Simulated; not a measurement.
# Al$_{3}$GaN$_{4}$: what the fields show

```yaml
crystal:
  lattice:
    - [3.11725, 0.00000, 0.00000]
    - [-1.55863, 2.69962, 0.00000]
    - [0.00000, 0.00000, 30.53824]
  atoms:
    - { symbol: Al, position: [0.66667, 0.33333, 0.08409] }
    - { symbol: Al, position: [0.33333, 0.66667, 0.41742] }
    - { symbol: Al, position: [0.00000, 0.00000, 0.75075] }
    - { symbol: Al, position: [0.33333, 0.66667, 0.16667] }
    - { symbol: Al, position: [0.00000, 0.00000, 0.50000] }
    - { symbol: Al, position: [0.66667, 0.33333, 0.83334] }
    - { symbol: Al, position: [0.00000, 0.00000, 0.24909] }
    - { symbol: Al, position: [0.66667, 0.33333, 0.58242] }
    - { symbol: Al, position: [0.33333, 0.66667, 0.91576] }
    - { symbol: Ga, position: [0.00000, 0.00000, 0.00013] }
    - { symbol: Ga, position: [0.66667, 0.33333, 0.33346] }
    - { symbol: Ga, position: [0.33333, 0.66667, 0.66680] }
    - { symbol: N, position: [0.00000, 0.00000, 0.06415] }
    - { symbol: N, position: [0.66667, 0.33333, 0.39748] }
    - { symbol: N, position: [0.33333, 0.66667, 0.73081] }
    - { symbol: N, position: [0.66667, 0.33333, 0.14622] }
    - { symbol: N, position: [0.33333, 0.66667, 0.47955] }
    - { symbol: N, position: [0.00000, 0.00000, 0.81289] }
    - { symbol: N, position: [0.33333, 0.66667, 0.22880] }
    - { symbol: N, position: [0.00000, 0.00000, 0.56213] }
    - { symbol: N, position: [0.66667, 0.33333, 0.89546] }
    - { symbol: N, position: [0.00000, 0.00000, 0.31086] }
    - { symbol: N, position: [0.66667, 0.33333, 0.64420] }
    - { symbol: N, position: [0.33333, 0.66667, 0.97753] }
```

Space group R3m; a cell that goes back to a database of computed crystals (as listed there, or changed since), not necessarily the ambient phase; started from the Mn3CdTe4-160 prototype, which need not be the ambient phase.

All numbers below come from an electronic-structure code, DFT, PBEsol, plane waves, PAW.

Core electrons are frozen (PAW), and the valence fields are smoothed inside the atomic spheres.

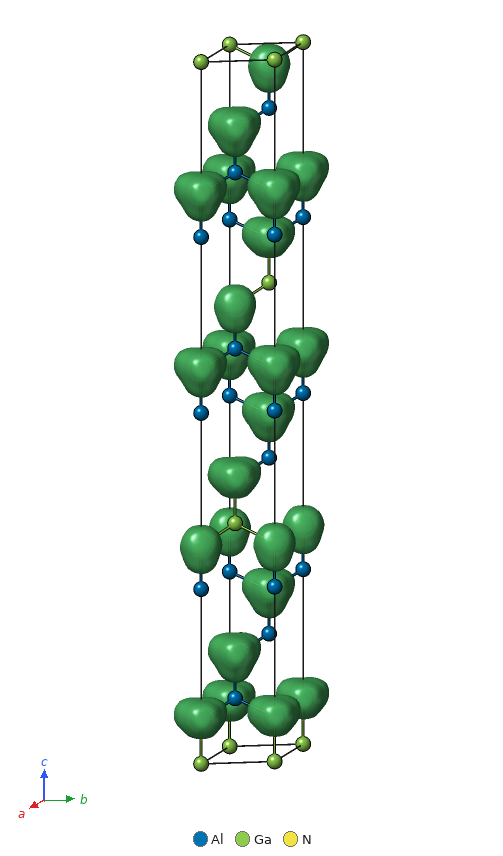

Figure 1. Isosurface of the electron localisation function at 0.7 (green), seen slightly off an axis. Core shells and regions of very low density are left out. Sticks mark near contacts.

What do the ELF domains correspond to?

The ELF exceeds this value in twelve regions on N in which the atom's valence shell and bonds are merged, counted in one cell of 24 atoms. Regions shared between cells count once. Along the contacts the grid gives the following. Al–N (1.89 Å): the ELF peaks at about 0.90 in the valence shell of N, 0.7 Å from its nucleus, and is about 0.90 at the midpoint. Ga–N (1.93 Å): the ELF peaks at about 0.85 in the valence shell of N, 0.7 Å from its nucleus, and is about 0.50 at the midpoint.

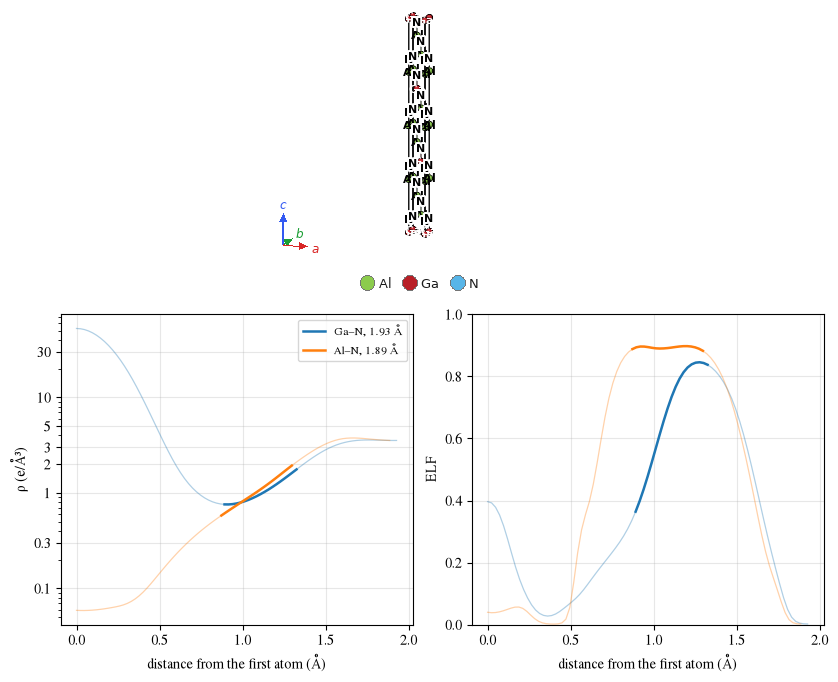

Figure 2. Valence electron density and ELF along straight lines between neighbouring atoms. Thin, pale parts lie inside the atomic spheres. The structure is drawn too.

What can be read from the curves?

Ga–N (1.93 Å): the density is about 0.77 e/Å³ at the midpoint; the ELF peaks at about 0.85 in the valence shell of N, 0.7 Å from its nucleus, and is about 0.50 at the midpoint.
Al–N (1.89 Å): ρ at the midpoint is about 0.7 e/Å³; the ELF peaks at about 0.90 in the valence shell of N, 0.7 Å from its nucleus, and is about 0.90 at the midpoint.

Does the calculation make it a metal, or give it a gap?

It is gapped, with a Kohn–Sham gap of 2.9 eV at the computed k-points, an upper bound to the gap of this method.

Time and hardware: the PBEsol relaxation behind this (8 atoms in its input) took 74 s (wall time) on 4 threads of Intel Xeon at 2.5 GHz (Skylake/Cascade Lake), with a peak memory of 0.52 GiB. Command: `dft run input.yaml --threads 4 --pin off --max-ram 4608MiB --backend cpu --events-out ev --progress --plain --runs-dir out`. The host was shared, and the program was a development build.
